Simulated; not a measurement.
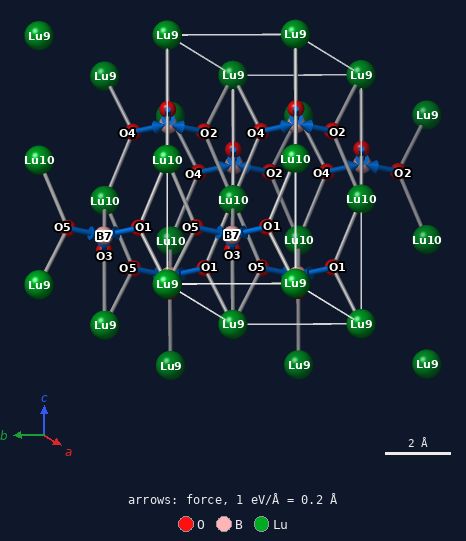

Starting geometry of crystalline LuBO$_{3}$ (a generated structure, set up in P6_3/mmc) with the computed forces as blue arrows. Style: ball-and-stick. Shown: the cell of the calculation, reduced to other axes, repeated 2 × 2 × 1 with one cell outlined, from a free direction. Lengths and directions refer to the drawn axes.

The start is a swapped structure.

These are results of an electronic-structure code, DFT, PAW plane waves, PBE, not measurements. (plane-wave cutoff 420 eV; k-point mesh 9 × 9 × 4; occupations fermi dirac; smearing width 0.0216 eV; no spin polarisation; cell and atoms relaxed; force threshold 0.03 eV/Å; at most 60 steps)

Question: Is this structure relaxed? If not, where do the atoms go?

Answer: It isn't relaxed: the largest force vector, on O atoms, is 5.93 eV/Å. The atoms end up moving mostly along the starting forces (cosine between the two patterns 1.00). The largest moves relative to the cell, 0.26 Å, are those of O atoms. B and Lu stay in place. The drawn cell changes as follows: a = b 3.997 → 5.019 Å (+25.6 %), c 8.346 → 5.897 Å (−29.3 %); the volume changes by +11.4 %. Near-neighbour distances that change, for instance: Lu–Lu 4.173 → 2.948 Å, O–O 1.775 → 2.685 Å, Lu–O 2.324 → 2.139 Å, B–O 1.283 → 1.348 Å. Bond angles that change, for instance: Lu–O–Lu 127.7° → 87.1°, O–Lu–O 135.1° → 102.3°, B–O–Lu 116.2° → 136.4°. The space group stays P6_3/mmc (No. 194). The energy falls by 2301 meV per atom in 13 accepted moves (17 points after the start). With the target pressure of 20 GPa, the enthalpy E + pV changes by −2137 meV per atom. Largest force component: 5.9 eV/Å at the start, 0.0024 eV/Å at the end. Pressure: 56.15 GPa at the start and 19.99 GPa at the end. The line search rejected the trial step at point 7 of the run, counted from 0. The SCF was repeated 3 times at an unchanged geometry on a basis and grid sized afresh for the cell, which shifted the energy by 133 meV per atom at most.

The run behind this (10 atoms in its input) took 4.7 min of wall time on 2 threads of AMD EPYC 7R43 (Zen 3), with a peak memory of 0.64 GiB. The command was `dft run input.yaml --threads 2 --pin off --max-ram 3584MiB --backend cpu --events-out ev --progress --plain --runs-dir out`. The host was shared, and the program was a development build.
